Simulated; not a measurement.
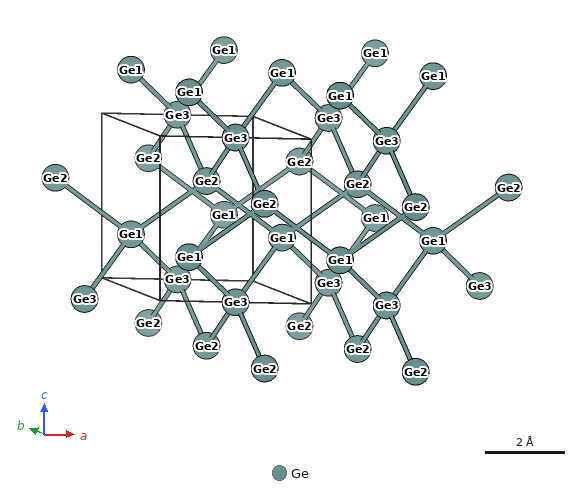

This is the input geometry for a relaxation of crystalline Ge (a generated structure, set up in P6_422) (coarse preliminary run). The picture is a ball-and-stick view of the cell of the calculation, repeated 2 × 1 × 1 with one cell outlined, seen slightly off an axis.

The calculation used DFT PBE, scalar-relativistic, plane waves, PAW.

The input:
```yaml
crystal:
  lattice:
    - [3.87687772, 0.0, 0.0]
    - [-1.93843886, 3.3574746, 0.0]
    - [0.0, 0.0, 4.24524357]
  atoms:
    - { symbol: Ge, position: [0.0, 0.5, 0.33333333] }
    - { symbol: Ge, position: [0.5, 0.5, 0.66666667] }
    - { symbol: Ge, position: [0.5, 0.0, 0.0] }
basis:
  ecutwfc: 420
kpoints:
  mp_grid: { grid: [6, 6, 4] }
hamiltonian:
  xc: pbe
scf:
  occupations: { method: gaussian, width: 0.1 }
  lower_state_search: "off"
output:
  forces: true
  stress: true
  eigenvalues: true
relax:
  adjacent_minimum: "off"
  f_tol: 0.04
  max_steps: 70
  cell: { stress_tol: 0.4 }
```

Command:
```bash
dft run input.yaml --threads 1 --pin off --max-ram 2560MiB --backend cpu --events-out ev --progress --plain --runs-dir out
```

### Predict the outcome.

The atoms keep their places relative to the cell (all moves are under 0.005 Å). The drawn cell changes as follows: a = b 3.877 → 4.129 Å (+6.5 %), c 4.245 → 4.400 Å (+3.7 %); the volume changes by +17.6 %. Near-neighbour distances that change, for instance: Ge1–Ge2 2.400 → 2.533 Å. The space group stays P6_422 (No. 181). Over 3 accepted moves (4 points after the start) the energy falls by 132 meV per atom. All forces vanish by symmetry, so only the cell relaxes. Pressure: 14.74 GPa at the start and 0.19 GPa at the end. At 1 point the geometry stayed and the basis and grid were re-selected for the new cell (energy shift of 1.5 meV per atom at most each time).

History of the run:

```
step  E − E(0), meV/atom  pressure, GPa  volume, Å³/atom                      note
   0                0.00          14.74           18.419                          
   1             -122.22           3.12           20.742                          
   2             -130.40           0.62           21.468                          
   3             -130.77           0.05           21.659                          
   4             -132.29           0.19           21.659  same geometry, new basis
```

Final geometry:

```
CELL_PARAMETERS angstrom
4.12921 0.00000 0.00000
-2.06460 3.57600 0.00000
0.00000 0.00000 4.40048
ATOMIC_POSITIONS crystal
Ge 0.00000 0.50000 0.33333
Ge 0.50000 0.50000 0.66667
Ge 0.50000 0.00000 0.00000
```

The end point in the same view:

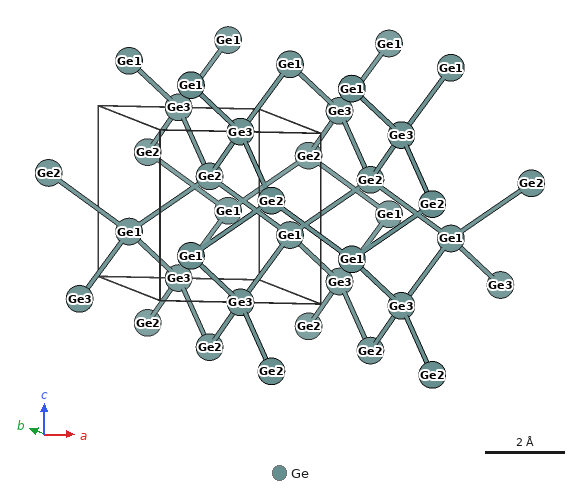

Limits of the set-up: the k-point mesh may be coarse for a cell with partly filled bands.

Timing: the PBE cell relaxation behind this (3 atoms in its input) needed 19 s on one thread of Intel Xeon at 2.7 GHz, with a peak memory of 0.37 GiB. The host was shared, so the time is rough. The program was a development build.
